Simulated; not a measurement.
# Geometry relaxation of C (part 2 of 4)

The same run, continued: C (disordered cell, 22 atoms in the cell); DFT PBE+D3(BJ), scalar-relativistic, plane waves, PAW, no spin polarisation; cutoff 420 eV, 2×2×2 k-mesh, Gaussian smearing of 0.1 eV. It belongs to a series of runs on one base structure; here: the last frame of the dynamics.

Geometry of the input (Å; fractional positions):
```
5.9111  0.1284  -0.2596
0.1284  5.8483  -0.1913
-0.2596  -0.1913  6.0555
C  0.7955  0.4837  0.9861
C  0.0576  0.6946  0.3526
C  0.9688  0.8160  0.5623
C  0.3063  0.3450  0.2069
C  0.4659  0.1724  0.2614
C  0.7911  0.2207  0.0006
C  0.2493  0.3847  0.5919
C  0.4109  0.6805  0.3368
C  0.8317  0.6476  0.1920
C  0.2718  0.0606  0.3467
C  0.2591  0.4118  0.0038
C  0.0610  0.0158  0.6799
C  0.7713  0.6896  0.6054
C  0.2455  0.4928  0.3938
C  0.2079  0.1576  0.5648
C  0.7581  0.5835  0.7913
C  0.9490  0.1136  0.8669
C  0.2312  0.8348  0.2868
C  0.6413  0.7119  0.3782
C  0.7184  0.8807  0.2303
C  0.6540  0.0941  0.1533
C  0.2550  0.4575  0.8088
```

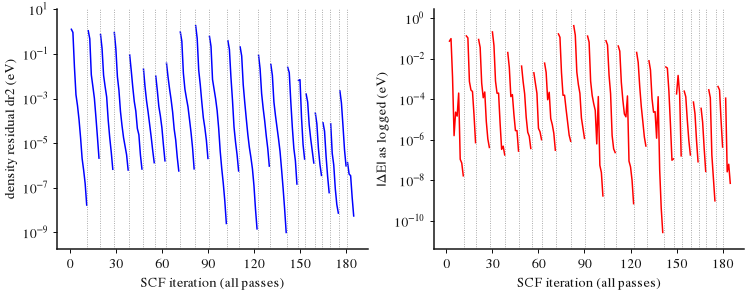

Convergence of the self-consistent field: density residual dr2 and size of the energy change against the SCF iteration. The dotted lines part the SCF passes of the relaxation: geometry steps, rejected trials and re-solves on a re-selected basis. The 23 passes take 5 to 12 iterations each, 185 in all.

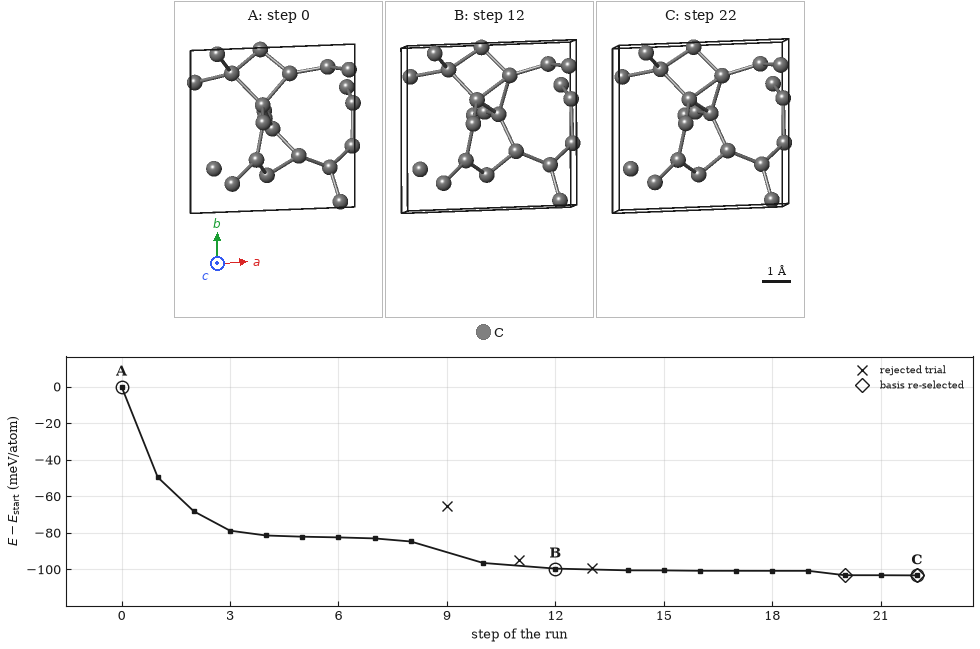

Frames of the relaxation (ball-and-stick view of the cell of the calculation (origin shifted), along the c axis) above the curves, on which the letters mark them (the first geometry is step 0 here and step 1 in the log).

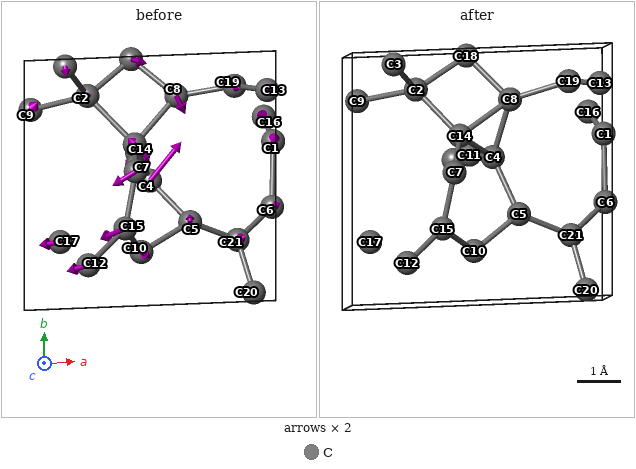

Before (left) and after (right) the relaxation, at one scale (ball-and-stick view of the cell of the calculation (origin shifted), along the c axis). The pink arrows give the displacements (without the part carried along by the change of the cell), magnified 2 times. After 20 geometry steps the energy has fallen by 103 meV per atom. The largest force component goes from 3.1 to 0.036 eV/Å. The pressure goes from 3.81 to −0.03 GPa. The line search rejected the trial steps at points 9, 11, 13 (counted from 0) and went back. 1 further SCF at an unchanged geometry re-selected the plane-wave basis for the new cell. The largest move relative to the cell is that of C4, 0.59 Å. The drawn cell changes as follows: a 5.918 → 6.095 Å (+3.0 %), b 5.853 → 5.913 Å (+1.0 %), c 6.064 → 6.011 Å (−0.9 %), α 93.7° → 91.4°, β 95.0° → 90.3°, γ 87.4° → 87.7°; the volume changes by +3.7 %. Distances before and after: C4–C8 2.164 → 1.534 Å, C4–C5 1.387 → 1.497 Å, C8–C19 1.383 → 1.474 Å, C8–C18 1.390 → 1.470 Å. New near contacts form: C4–C8 (2.16 → 1.53 Å). Among the angles that change: C4–C14–C8 91.5° → 60.4°, C4–C5–C10 84.7° → 107.7°, C7–C22–C11 149.1° → 165.5°. The energy change given includes the shifts at the re-selections in mid-walk, which come without any move. A last SCF at the same geometry on a re-selected plane-wave basis shifts the energy by −0.1 meV per atom. (Atoms are counted from 1 in the order of the input.)

```
basis re-selected at this cell: Δ(F+E_penalty+E_count) = -1.916e-3 eV, ΔP = +0.002 GPa vs the last step (what re-selecting the basis moved, of the pressure what is left beyond the Pulay correction that the steps carried, after the strain that the cell walked since its last selection, with what the two solves' SCF thresholds leave and, on support functions, any second-order correction that the steps lacked; it is no measure of the basis error at this ecutwfc). This SCF's stress stands 9.90e-2 GPa from its target on what of the cell is left free (relax.cell.stress_tol is 3.00e-1 GPa) and its largest allowed force component is 3.61e-2 eV/Å (relax.f_tol is 4.00e-2 eV/Å): within both
SCF converged after 5 iterations
Free energy (F): -5503.767162 eV
Harris-Foulkes:  -5503.767162 eV  (|F-HF|=3.72e-9)
Internal energy: -5503.743163 eV  (E = F + TS)
E sigma→0 (E₀):  -5503.755163 eV
Entropy (-TS):   -0.023999 eV (-1.091 meV/atom)
Fermi energy:    5.870066 eV
--- Per-component energies (eV) ---
  E_band       = -276.173246
  E_kinetic    = 1983.769771
  E_local      = -4160.746587  (includes V_loc(G=0)·N_el)
  E_nonlocal   = 599.381086
  E_hartree    = 1372.866444
  E_xc         = -1048.467671
  E_vxc        = -1297.673769  (∫ρ·V_xc dr)
  E_paw        = -2183.161563  (= ΣΔE_a)
  E_vpaw       = -146.635829  (= ΣTr[D̂ρ^β])
  E_aug_tail   = 0.000176  (compensation charges beyond the density's cutoff)
  E_ewald      = -2064.398892
  E_disp       = -2.985928  (pairwise vdW)
  E_smearing   = -0.023999  (= −TS)
  E_closure    = -0.000000  (closes the sum)
  Σ components = -5503.767162   (vs F -5503.767162, Δ=0.00e0)
--- Forces (eV/Å), atoms counted from 1 ---
  atom   1  C     -0.00192569     0.01290989    -0.01633604
  atom   2  C      0.00112235     0.01034539     0.02384453
  atom   3  C     -0.00506649     0.00232846     0.00091201
  atom   4  C      0.00574201    -0.00245903    -0.00926235
  atom   5  C      0.01356916    -0.00514219    -0.00793406
  atom   6  C     -0.00030198     0.00919459    -0.01711549
  atom   7  C     -0.00714369     0.01208489     0.03610560
  atom   8  C      0.00587505     0.00279567    -0.00106612
  atom   9  C      0.00017630    -0.00651418    -0.01865089
  atom  10  C     -0.00579550    -0.00414373     0.00304132
  atom  11  C      0.00919436     0.00895809    -0.01621441
  atom  12  C      0.01548111    -0.01160493    -0.00578955
  atom  13  C     -0.00452967     0.01100298    -0.00636146
  atom  14  C     -0.01840185    -0.01037892    -0.00383677
  atom  15  C     -0.01713763    -0.01076360    -0.00121918
  atom  16  C      0.00654759    -0.01227427     0.01734598
  atom  17  C     -0.01361862    -0.00829937     0.00362543
  atom  18  C      0.00841588     0.01849888    -0.01284845
  atom  19  C     -0.01001999     0.00816716     0.00992892
  atom  20  C      0.01333811    -0.00767804     0.00901282
  atom  21  C     -0.00422329     0.00589277     0.00865083
  atom  22  C      0.00869457    -0.02289242     0.00420247
  max |Σ_I F_I| component: 3.51e-5 eV/Å
--- Stress (GPa, compression-positive) ---
       -0.048131       0.027091       0.072531
        0.027092      -0.051467       0.029060
        0.072530       0.029062       0.007020
  P = ⅓ Tr σ = -0.0309 GPa (-0.309 kbar)
--- Band table (eV) ---
  k-point 0: bands = ["-14.5614", "-13.3587", "-12.2742", "-11.3618", "-11.0049", "-10.2696", "-9.9619", "-9.3569", "-8.7206", "-8.3316", "-7.7381", "-7.2139", "-6.4104", "-5.9817", "-5.6940", "-4.9507", "-4.6531", "-4.2481", "-3.5646", "-3.0949", "-2.8431", "-2.3551", "-2.1618", "-1.8053", "-1.5192", "-1.3322", "-1.0168", "-0.5643", "-0.0729", "0.3075", "0.4597", "0.9193", "1.0336", "1.3300", "1.5155", "2.1964", "2.3480", "2.7633", "3.1746", "3.4018", "3.9721", "4.3847", "4.8478", "5.8082", "6.0451", "6.6033", "7.2963", "7.7742", "8.3594", "9.4696", "9.6313", "9.9062", "10.8390", "11.3515", "11.7908", "11.8534", "12.0725", "12.4369", "12.7011", "13.0678", "13.2354", "13.6512", "14.0410", "14.2342", "14.4037", "14.5274"]
  k-point 1: bands = ["-14.5603", "-13.3706", "-12.1641", "-11.6416", "-10.7791", "-10.4830", "-9.6265", "-9.2602", "-8.7806", "-8.3945", "-8.0804", "-7.3107", "-6.3587", "-5.8960", "-5.4476", "-4.9808", "-4.2870", "-4.0765", "-3.8762", "-3.2325", "-3.0189", "-2.6125", "-2.2411", "-1.8234", "-1.3711", "-1.2062", "-0.9284", "-0.3908", "-0.1226", "0.1814", "0.5529", "0.7320", "1.2410", "1.4117", "1.7974", "1.8632", "2.0797", "2.8138", "3.1175", "3.5454", "3.9917", "4.2723", "4.9583", "5.4678", "6.0987", "6.7041", "7.3000", "8.1106", "8.8556", "9.1960", "9.5850", "10.0016", "10.6968", "11.0009", "11.6123", "11.7479", "11.9981", "12.6785", "12.8046", "12.9528", "13.3709", "13.6177", "14.0085", "14.1651", "14.3947", "14.7402"]
  k-point 2: bands = ["-14.5573", "-13.3737", "-12.2724", "-11.4002", "-10.8696", "-10.4135", "-9.8788", "-9.2145", "-8.7627", "-8.4894", "-8.0024", "-7.1133", "-6.1648", "-5.9070", "-5.5790", "-5.0910", "-4.4965", "-4.1329", "-3.8821", "-3.3272", "-2.9568", "-2.3276", "-2.0232", "-1.8327", "-1.5444", "-1.2614", "-0.8344", "-0.6359", "0.0457", "0.2455", "0.4969", "0.9030", "1.0451", "1.4337", "1.5283", "1.8286", "2.4090", "2.7799", "3.0352", "3.5511", "4.0393", "4.4483", "4.8679", "5.5428", "5.9347", "6.7115", "7.6565", "8.0029", "8.1558", "9.2920", "9.7132", "10.2678", "10.9449", "11.2045", "11.4489", "11.5684", "11.9744", "12.4545", "12.7238", "13.1079", "13.5384", "13.7470", "13.8297", "14.1419", "14.3451", "14.4941"]
  k-point 3: bands = ["-14.5506", "-13.3824", "-12.3271", "-11.3929", "-10.7629", "-10.3529", "-9.8136", "-9.3746", "-8.8467", "-8.4299", "-8.0620", "-7.1975", "-6.2565", "-5.8002", "-5.4095", "-5.0888", "-4.4584", "-4.0829", "-3.8855", "-3.2241", "-2.8808", "-2.4872", "-2.1437", "-1.9222", "-1.6822", "-1.0577", "-0.9141", "-0.3716", "-0.0688", "0.0993", "0.4065", "0.7952", "1.0522", "1.4233", "1.5850", "1.9311", "2.5316", "2.7874", "3.1647", "3.5460", "3.8753", "4.5130", "4.8065", "5.7316", "6.0049", "6.7825", "7.0467", "7.8793", "8.8841", "9.2126", "9.4265", "10.1485", "10.7657", "11.1463", "11.3384", "11.6619", "12.3155", "12.6001", "12.8220", "13.0970", "13.5088", "13.8975", "14.0129", "14.1348", "14.2763", "14.4336"]
--- Relaxed structure (21 steps of the walk, 18 accepted, 2 SCFs on fresh bases) ---
  F+E_penalty+E_count = -5503.76716216 eV   max|allowed force component| = 3.610e-2 eV/Å   (the final SCF, on the basis selected at the relaxed cell)
  cell:  # Å, volume = 216.4068 Å³
    - [6.093750045413211, 0.12236769491572454, -0.013169856421012649]
    - [0.1223101860149034, 5.91148499709248, -0.07152511634671956]
    - [-0.01944478553348508, -0.07581020804079644, 6.010893077856729]
  atoms:
    - { symbol: C, position: [0.8005003307038012, 0.49911092372315974, 1.0081613722145983] }
    - { symbol: C, position: [0.06474347431581534, 0.6963066154685554, 0.35361834924466956] }
    - { symbol: C, position: [0.9710690644314872, 0.7959919500926796, 0.5685017250648904] }
    - { symbol: C, position: [0.3664165789726043, 0.4196985745505428, 0.2124115846468868] }
    - { symbol: C, position: [0.4652722804191007, 0.1888074140487857, 0.25479566204970017] }
    - { symbol: C, position: [0.807459672481123, 0.22825271440782116, 0.005663000378955278] }
    - { symbol: C, position: [0.20461887747620583, 0.3577106725295717, 0.585099921779867] }
    - { symbol: C, position: [0.4284249236938855, 0.6437220590571212, 0.3255134214805907] }
    - { symbol: C, position: [0.8447530230282776, 0.6621593890116753, 0.21216430016054375] }
    - { symbol: C, position: [0.28958583495072276, 0.0487617107228466, 0.33327591073593676] }
    - { symbol: C, position: [0.2848652546698899, 0.43686576869420873, -0.004208081964909673] }
    - { symbol: C, position: [0.019813256495667685, 0.005488245362756676, 0.6583920392220688] }
    - { symbol: C, position: [0.7629953947586705, 0.6892303023877985, 0.618169162997118] }
    - { symbol: C, position: [0.23222436898853774, 0.5062148139215675, 0.4052085599130396] }
    - { symbol: C, position: [0.16118111237272625, 0.13881835525664515, 0.5208074141319674] }
    - { symbol: C, position: [0.7489132077690015, 0.5923509764658919, 0.8138651577511441] }
    - { symbol: C, position: [0.9086181297745728, 0.10894360311081476, 0.8453333750603476] }
    - { symbol: C, position: [0.2623472284283434, 0.8244361575262398, 0.28137962329531113] }
    - { symbol: C, position: [0.6515951492824408, 0.7052707489741874, 0.39248854369455655] }
    - { symbol: C, position: [0.7253174021602483, 0.8795787464400928, 0.23502316301618076] }
    - { symbol: C, position: [0.6685458172509011, 0.09930049244175361, 0.1730681246709376] }
    - { symbol: C, position: [0.23139629027597716, 0.4223734380052867, 0.8019528135555977] }
```

**Trajectory as extended XYZ (Å, eV, eV/Å), 21 of the 23 frames kept, from step=1 to step=23**
```
22
Lattice="5.9111 0.1284 -0.2596 0.1284 5.8483 -0.1913 -0.2596 -0.1913 6.0555" Properties=species:S:1:pos:R:3:forces:R:3 step=1 energy=-5501.49552 pressure_GPa=3.81
C     4.5083    2.7420    5.6725   -1.2340   0.3049   0.2833
C     0.3381    4.0020    1.9872   -1.9349  -0.4415   0.0549
C     5.6855    4.7888    2.9972    1.4628  -0.3188  -0.1000
C     1.8011    2.0172    1.1074   -0.3911   0.8952   1.5386
C     2.7082    1.0180    1.4289   -0.9147  -0.3343  -0.1916
C     4.7043    1.3924   -0.2437    1.7215  -0.7023  -1.3001
C     1.3693    2.1687    3.4459   -0.0948  -0.0947   2.1727
C     2.4288    3.9680    1.8029   -2.6599  -0.7456   0.3907
C     4.9494    3.8572    0.8229   -0.4351   1.4947   1.2421
C     1.5241    0.3231    2.0173    1.7518   1.0622   1.0039
C     1.5835    2.4408   -0.1228   -0.3123   0.6246  -2.7006
C     0.1862   -0.0298    4.0982   -1.3623   0.3745   0.7835
C     4.4906    4.0164    3.3336   -0.0725   0.5698   0.6159
C     1.4121    2.8385    2.2267    0.4225   3.1436  -0.8851
C     1.1028    0.8401    3.3362   -0.6830  -3.1113  -2.4426
C     4.3507    3.3584    4.4835   -0.2675  -0.1261  -0.5133
C     5.3989    0.6201    4.9811   -1.3232   0.2635   0.4199
C     1.3993    4.8571    1.5170    2.1126  -1.2035  -0.4057
C     3.7841    4.1732    1.9874    1.0875  -0.1407  -0.2050
C     4.3000    5.1987    1.0395    1.6532  -2.0174  -0.6075
C     3.8379    0.6051    0.7405    1.1270  -0.3047   0.4312
C     1.3562    2.5534    4.7438    0.3465   0.8079   0.4149
22
Lattice="6.0076 0.0599 -0.1954 0.0596 5.8942 -0.1903 -0.1958 -0.1900 6.0593" Properties=species:S:1:pos:R:3:forces:R:3 step=2 energy=-5502.58572 pressure_GPa=-0.19
C     4.4681    2.7406    5.7593    0.5444   0.2246  -0.1320
C     0.3240    4.0151    1.9803   -1.0199  -0.4019   0.1417
C     5.7777    4.7024    3.0784    0.6670   0.1968   0.0065
C     1.8735    2.0325    1.1209    0.1619   0.8797  -0.0555
C     2.7991    1.0096    1.4549   -0.6404  -0.1956  -0.1632
C     4.7829    1.3687   -0.1863    0.8469  -0.2578  -0.7478
C     1.3761    2.1504    3.4424   -0.3971  -0.5097   1.2733
C     2.4581    3.9585    1.8618   -1.5743  -0.7813   0.2321
C     4.9954    3.8489    0.9052   -0.5638   0.7994   0.8279
C     1.6561    0.2783    2.0351    0.5364   0.6200   0.9820
C     1.6226    2.4362   -0.1389   -0.0180  -0.0494  -0.2888
C     0.1129   -0.0033    4.0433   -0.2504  -0.1682   0.5708
C     4.5276    4.0060    3.4163   -0.0399   0.1204   0.0786
C     1.4270    2.8667    2.2289    0.4963   1.3837  -0.3378
C     1.0701    0.8095    3.2748    0.0619  -1.3979  -1.6489
C     4.3430    3.3490    4.5589    0.0453  -0.1946   0.0265
C     5.4567    0.6015    4.9905   -0.9506   0.0555   0.1141
C     1.4598    4.8444    1.5335    0.9553  -0.1469  -0.1267
C     3.8376    4.1529    2.0592    0.7533   0.2154   0.0753
C     4.3957    5.1837    1.1304    0.4276  -0.5149  -0.5791
C     4.0058    0.5760    0.8641    0.0492  -0.4168   0.1469
C     1.4310    2.5449    4.7363   -0.0910   0.5393  -0.3948
```

Time and hardware: the PBE+D3(BJ) cell relaxation behind this (22 atoms in its input) took 3.3 min (wall time) on 2 threads of Intel Xeon at 2.5 GHz (Skylake/Cascade Lake), with a peak memory of 0.49 GiB. Launch command: `dft run input.yaml --threads 2 --pin off --max-ram 5120MiB --backend cpu --events-out ev --progress --plain --runs-dir out`. The host was shared, and the program was a development build.
